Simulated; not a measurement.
**Mending a single-point calculation on SnO2**

System: SnO2 (Fm-3m, 3 atoms in the cell).
Method of run 1: DFT, PBE, plane waves, PAW, no spin polarisation.

The structure was built on a prototype by a generator. Some settings of this run were made unusual or wrong on purpose. The geometry comes from this level: r2SCAN. Text and figures count atoms from 1; the logs count them from 0 in places.

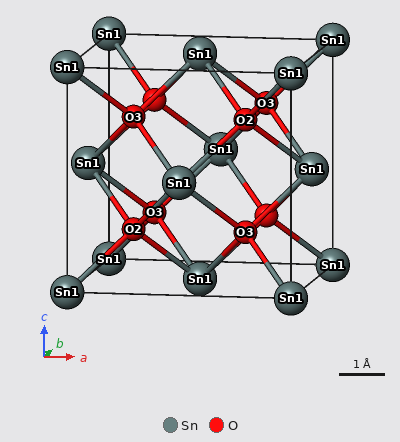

Fig. 1: The structure as given in the input (ball-and-stick view of the cell 4 times as large as that of the calculation, set on its symmetry axes, seen slightly off an axis; atoms are numbered from 1 in the order of the input).

### The input, run 1
```yaml
crystal:
  lattice:
    - [0.0, 2.5334669704, 2.5334669704]
    - [2.5334669704, 0.0, 2.5334669704]
    - [2.5334669704, 2.5334669704, 0.0]
  atoms:
    - { symbol: Sn, position: [0.0, 0.0, 0.0] }
    - { symbol: O, position: [0.25, 0.25, 0.25] }
    - { symbol: O, position: [0.75, 0.75, 0.75] }
kpoints:
  mp_grid: { grid: [1, 1, 8] }
hamiltonian:
  xc: pbe
scf:
  occupations: { method: fixed }
  n_extra_bands: 4
output:
  forces: true
  stress: true
  eigenvalues: true
```

Command:
```bash
dft run input.yaml --threads 4 --pin off --max-ram 3686MiB --backend cpu --events-out ev --progress --plain --runs-dir out
```

Hardware: 4 threads of Arm Neoverse V1, 24 GiB of memory available, shared host.

### Output, shortened to warnings, some set-up lines, iterations and results (run 1)
```
Warning: crystal.symmetry: narrowed to the stabiliser of the k-point mesh — unitary ops 48 → 12; excluded 36 operations that carry a point of the 1×1×8 mesh (shift [0, 0, 0]) off the mesh (the run samples exactly the mesh kpoints.mp_grid names, as under crystal.symmetry.detect: false, and its converged state has the mesh's symmetry, not the crystal's; ε∞, the Born charges and the force constants …
Basis set: ecut = 420 eV, 609 PW (Γ), exchange–correlation on 48×48×48 points (8 copies of the dense FFT grid, shifted against one another)
Symmetry: 12 space group operations
k-points: 5 of 8
Initial density: superposition of atomic densities (neutral atoms: chi_scale 0, normalization atom), corrected by the library's trained network
[...]
SCF iter   1: F=—  HF=-7154.652898 eV  |F-HF|=—  |Δ(HF+E_count)|=         —  Δρ=5.77e-2  dr2=3.54e-1  ethr=1.77e-3  ⟨swp⟩=3.6  Hψ=358  notcnv=0  defer=6
SCF iter   2: F=—  HF=-7154.555879 eV  |F-HF|=—  |Δ(HF+E_count)|=   9.70e-2  Δρ=2.89e-2  dr2=8.05e-2  ethr=1.36e-3  ⟨swp⟩=2.6  Hψ=169  notcnv=0  defer=8
SCF iter   3: F=—  HF=-7154.538282 eV  |F-HF|=—  |Δ(HF+E_count)|=   1.76e-2  Δρ=1.14e-2  dr2=2.06e-2  ethr=3.10e-4  ⟨swp⟩=2.2  Hψ=132  notcnv=0  defer=8
SCF iter   4: F=—  HF=-7154.532776 eV  |F-HF|=—  |Δ(HF+E_count)|=   5.51e-3  Δρ=8.52e-4  dr2=1.06e-4  ethr=7.94e-5  ⟨swp⟩=2.0  Hψ=129  notcnv=0  defer=10
SCF iter   5: F=—  HF=-7154.532861 eV  |F-HF|=—  |Δ(HF+E_count)|=   8.47e-5  Δρ=7.88e-5  dr2=1.34e-6  ethr=4.09e-7  ⟨swp⟩=2.2  Hψ=135  notcnv=0  defer=10
SCF iter   6: F=—  HF=-7154.532859 eV  |F-HF|=—  |Δ(HF+E_count)|=   1.77e-6  Δρ=1.75e-5  dr2=7.59e-8  ethr=3.85e-10  ⟨swp⟩=6.8  Hψ=416  notcnv=0
SCF iter   7: F=-7154.532859 eV  HF=-7154.532859 eV  |F-HF|=3.56e-9  |Δ(HF+E_count)|=   3.01e-8  Δρ=3.61e-6  dr2=1.44e-9  ethr=2.92e-10  ⟨swp⟩=2.8  Hψ=342  notcnv=0
SCF 1 converged in 7 iterations: F = -7154.532859 eV  dr2 = 1.44e-9
SCF converged after 7 iterations
Free energy (F): -7154.532859 eV
Harris-Foulkes:  -7154.532859 eV  (|F-HF|=3.56e-9)
Internal energy: -7154.532859 eV  (E = F + TS)
E sigma→0 (E₀):  -7154.532859 eV
Fermi energy:    10.726132 eV
--- Per-component energies (eV) ---
  E_band       = -1.030137
  E_kinetic    = 547.447160
  E_local      = -1184.694091  (includes V_loc(G=0)·N_el)
  E_nonlocal   = 67.641599
  E_hartree    = 649.667181
  E_xc         = -527.412094
  E_vxc        = -282.197832  (∫ρ·V_xc dr)
  E_paw        = -4466.852191  (= ΣΔE_a)
  E_vpaw       = -448.565739  (= ΣTr[D̂ρ^β])
  E_aug_tail   = 0.004964  (compensation charges beyond the density's cutoff)
  E_ewald      = -2240.335386
  E_smearing   = -0.000000  (= −TS)
  E_closure    = -0.000000  (closes the sum)
  Σ components = -7154.532859   (vs F -7154.532859, Δ=0.00e0)
--- Forces (eV/Å), atoms counted from 1 ---
  atom   1  Sn    -0.00000000     0.00000000    -0.00000000
  atom   2  O      0.34944224     0.34944224    -0.34944224
  atom   3  O     -0.34944224    -0.34944224     0.34944224
  max |Σ_I F_I| component: 0.00e0 eV/Å
--- Stress (GPa, compression-positive) ---
       21.097983     -31.293060      31.293060
      -31.293060      21.097983      31.293060
       31.293060      31.293060      21.097983
  P = ⅓ Tr σ = 21.0980 GPa (210.980 kbar)
```

> What should be changed in this input?

Some settings of this run were drawn to be unusual or wrong. It converged; results that depend on the unusual settings are not reference values. Warnings of the run: the k-point mesh lowers the symmetry that the run can use.

A run of the same system that converges differs from this input as follows (lines with − go, lines with + come):
```diff
-  mp_grid: { grid: [1, 1, 8] }
+  mp_grid: { grid: [6, 6, 6] }
```

### Output, shortened to warnings, some set-up lines, iterations and results (run 2)
```
Basis set: ecut = 420 eV, 609 PW (Γ), exchange–correlation on 48×48×48 points (8 copies of the dense FFT grid, shifted against one another)
Symmetry: 48 space group operations
k-points: 16 of 216
Initial density: superposition of atomic densities (neutral atoms: chi_scale 0, normalization atom), corrected by the library's trained network
[...]
SCF iter   1: F=—  HF=-7158.187806 eV  |F-HF|=—  |Δ(HF+E_count)|=         —  Δρ=5.56e-3  dr2=9.33e-3  ethr=1.77e-3  ⟨swp⟩=4.1  Hψ=1177  notcnv=0  defer=25
SCF iter   2: F=—  HF=-7158.185643 eV  |F-HF|=—  |Δ(HF+E_count)|=   2.16e-3  Δρ=3.03e-3  dr2=2.06e-3  ethr=3.59e-5  ⟨swp⟩=2.3  Hψ=554  notcnv=0  defer=30
SCF iter   3: F=—  HF=-7158.185218 eV  |F-HF|=—  |Δ(HF+E_count)|=   4.25e-4  Δρ=5.98e-4  dr2=6.36e-5  ethr=7.91e-6  ⟨swp⟩=2.1  Hψ=407  notcnv=0  defer=30
SCF iter   4: F=—  HF=-7158.185440 eV  |F-HF|=—  |Δ(HF+E_count)|=   2.22e-4  Δρ=9.42e-5  dr2=1.90e-6  ethr=2.45e-7  ⟨swp⟩=2.0  Hψ=434  notcnv=0  defer=30
SCF iter   5: F=-7158.185447 eV  HF=-7158.185447 eV  |F-HF|=4.69e-8  |Δ(HF+E_count)|=   6.72e-6  Δρ=1.13e-5  dr2=1.86e-8  ethr=7.30e-9  ⟨swp⟩=2.1  Hψ=474  notcnv=0  defer=30
SCF iter   6: F=-7158.185447 eV  HF=-7158.185447 eV  |F-HF|=2.06e-9  |Δ(HF+E_count)|=   5.87e-8  Δρ=3.08e-6  dr2=2.06e-9  ethr=7.17e-11  ⟨swp⟩=4.9  Hψ=1250  notcnv=0
SCF 1 converged in 6 iterations: F = -7158.185447 eV  dr2 = 2.06e-9
SCF converged after 6 iterations
Free energy (F): -7158.185447 eV
Harris-Foulkes:  -7158.185447 eV  (|F-HF|=2.06e-9)
Internal energy: -7158.185447 eV  (E = F + TS)
E sigma→0 (E₀):  -7158.185447 eV
Fermi energy:    11.753703 eV
--- Per-component energies (eV) ---
  E_band       = -7.476473
  E_kinetic    = 543.190142
  E_local      = -1181.712227  (includes V_loc(G=0)·N_el)
  E_nonlocal   = 67.151496
  E_hartree    = 645.816177
  E_xc         = -527.944512
  E_vxc        = -282.730355  (∫ρ·V_xc dr)
  E_paw        = -4464.356067  (= ΣΔE_a)
  E_vpaw       = -445.014353  (= ΣTr[D̂ρ^β])
  E_aug_tail   = 0.004931  (compensation charges beyond the density's cutoff)
  E_ewald      = -2240.335386
  E_smearing   = -0.000000  (= −TS)
  E_closure    = -0.000000  (closes the sum)
  Σ components = -7158.185447   (vs F -7158.185447, Δ=0.00e0)
--- Forces (eV/Å), atoms counted from 1 ---
  atom   1  Sn    -0.00000000    -0.00000000    -0.00000000
  atom   2  O      0.00000000    -0.00000000    -0.00000000
  atom   3  O      0.00000000    -0.00000000     0.00000000
  max |Σ_I F_I| component: 9.25e-18 eV/Å
--- Stress (GPa, compression-positive) ---
        9.242012       0.000000       0.000000
        0.000000       9.242012       0.000000
        0.000000       0.000000       9.242012
  P = ⅓ Tr σ = 9.2420 GPa (92.420 kbar)
```

### The two runs side by side

| quantity | run 1 | run 2 |
| --- | --- | --- |
| outcome | converged | converged |
| free energy per atom (eV) | −2384.8443 | −2386.0618 |
| gap on the mesh (eV) | 1.43 | 0.31 |
| pressure (GPa) | 21.10 | 9.24 |
| largest force (eV/Å) | 0.605 | 0.000 |
| SCF iterations | 7 | 6 |
| irreducible k-points | 5 | 16 |
| plane waves at Γ | 609 | 609 |

The free energy of run 2 is 1217.5 meV per atom lower, which measures how much it depends on this numerical setting. The gap on the mesh goes from 1.43 to 0.31 eV. The pressure goes from 21.10 to 9.24 GPa. The largest force goes from 0.605 to 0.000 eV/Å. The SCF takes 6 iterations against 7. The irreducible k-points go from 5 to 16.

Notes on run 2: The cell is under a pressure of 9.2 GPa at this level, so it is not at its volume of zero pressure.

Time and hardware: of two timed runs behind this (inputs of 3 atoms), the shorter took 0.27 s of wall time and the longer 0.31 s, on 4 threads of Arm Neoverse V1. Among them: PBE single point, 0.31 s. The machines were shared, so the times are rough. The program was a development build.
